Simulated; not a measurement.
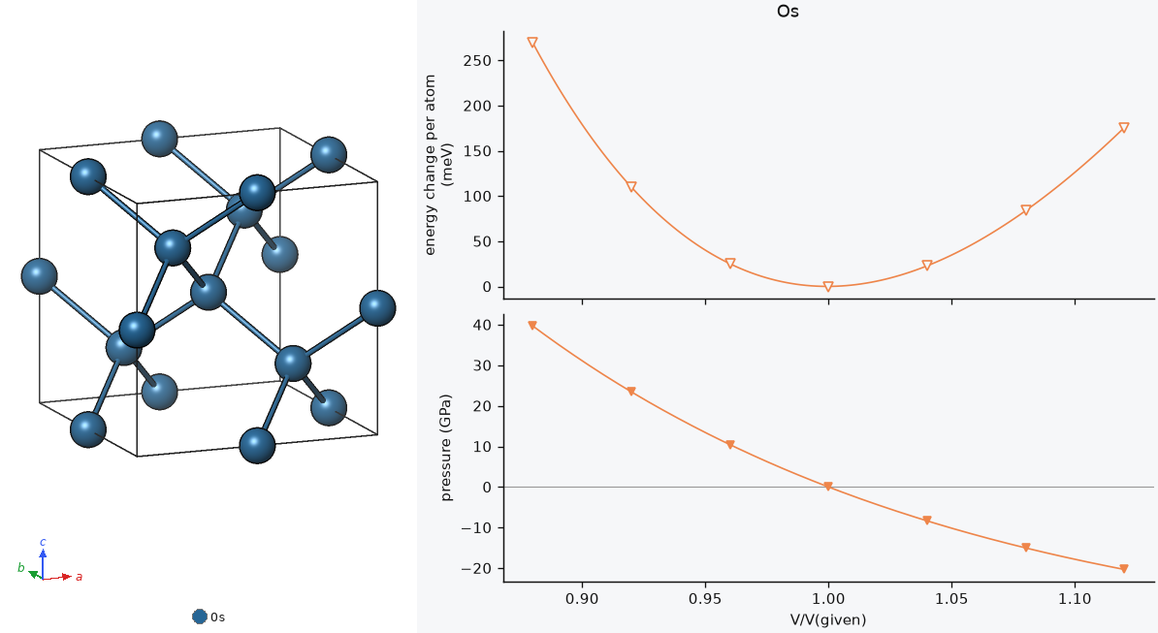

The plot gives the computed energy change per atom and pressure against V/V(given) for Os, space group Fd-3m (No. 227). The conventional cell is drawn beside the plot.

Starting cell:
```yaml
crystal:
  lattice:
    - [0.00000, 2.73633, 2.73633]
    - [2.73633, 0.00000, 2.73633]
    - [2.73633, 2.73633, 0.00000]
  atoms:
    - { symbol: Os, position: [0.12500, 0.12500, 0.12500] }
    - { symbol: Os, position: [0.87500, 0.87500, 0.87500] }
```

Computed with an electronic-structure code: plane-wave DFT, scalar-relativistic PAW made under PBE with cores redone for the functional, no dispersion; the given relaxed cell is scaled uniformly, energy at zero smearing counts from the unscaled cell, pressure at the given Fermi-Dirac smearing is positive in compression. Level: LDA, no spin polarisation.

- wave cutoff: 420 eV
- smearing width: 0.1 eV
- k mesh: 11×11×11

V(given) is 20.49 Å³/atom.

> What equilibrium volume and bulk modulus follow from the curve?

A third-order Birch–Murnaghan fit gives V0 = 20.48 Å³/atom, B0 = 233 GPa and B′ = 4.5.

> Read off the course of the pressure.

It falls from 39.66 GPa at V/V(given) 0.88 to −20.32 GPa at 1.12, and changes sign near 1.00.

Cost: 7 timed runs behind this (inputs of 2 atoms) took 1.2 to 1.8 s of wall time each (median 1.7 s), on 2 threads of Arm Neoverse V1. The hosts were shared with other jobs. The program was a development build.
